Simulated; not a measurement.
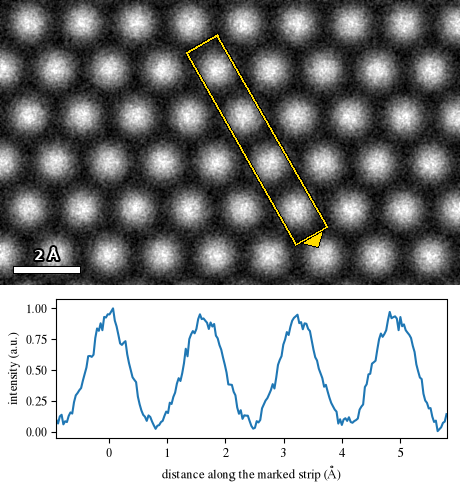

Integrated-DPC-like image of W (Fm-3m, No. 225) along [111]. Simulated as the projected potential of neutral atoms (B = 0.5 Å²) blurred by a 0.83 Å probe, the thin-sample limit of integrated differential phase contrast. Shot noise was added. Structure used: the input geometry of an electronic-structure calculation (not necessarily at equilibrium); the starting structure was generated, so it need not be a known form of this composition.

```
W
1.0
     3.99935    0.00000    0.00000
     0.00000    3.99935    0.00000
     0.00000    0.00000    3.99935
W
4
Cartesian
  0.0000 0.0000 0.0000
  0.0000 1.9997 1.9997
  1.9997 0.0000 1.9997
  1.9997 1.9997 0.0000
```

The curve is the intensity along the marked strip, in the direction of its arrowhead, with zero distance at the first column. Brightness is counted from the darkest point of the image.

Q: List the columns that the line crosses, with their positions.

A:
| position (Å) | atoms per repeat along the beam | height (% of the highest) |
| --- | --- | --- |
| 0.0 | 1 W | 100 |
| 1.6 | 1 W | 100 |
| 3.3 | 1 W | 100 |
| 4.9 | 1 W | 100 |

Timing: the run behind this took 1.6 s of wall time on 2 threads (processor not recorded). The program was a development build.
